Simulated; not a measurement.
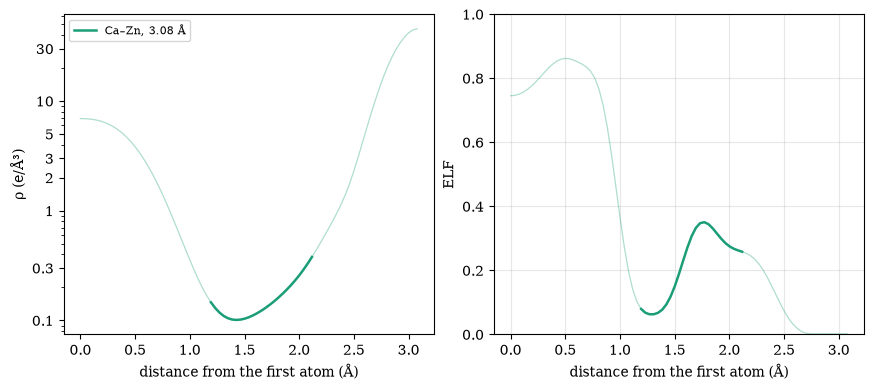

CaZn. Valence electron density and ELF along straight lines between neighbouring atoms. Thin, pale parts lie inside the atomic spheres.

Space group Fm-3m; started from the rock salt_225 prototype, which need not be the ambient phase.

These are results of DFT PBE, scalar-relativistic, plane waves, PAW, not measurements.

Core electrons are frozen (PAW), and the valence fields are smoothed inside the atomic spheres.

```
Ca Zn
1.0
     6.15680    0.00000    0.00000
     0.00000    6.15680    0.00000
     0.00000    0.00000    6.15680
Ca Zn
4 4
Direct
  0.00000 0.00000 0.00000
  0.50000 0.50000 0.00000
  0.50000 0.00000 0.50000
  0.00000 0.50000 0.50000
  0.50000 0.00000 0.00000
  0.00000 0.50000 0.00000
  0.00000 0.00000 0.50000
  0.50000 0.50000 0.50000
```

What can be read from the curves?

Answer. Ca–Zn (3.08 Å): the density is about 0.11 e/Å³ at the midpoint; the ELF is about 0.20 at the midpoint; no localised pair shows between them.

Cost: the PBE cell relaxation behind this (2 atoms in its input) took 26 s of wall time on one thread of Arm Neoverse V2, with a peak memory of 0.44 GiB. The host was shared, so the time is rough. The program was a development build.
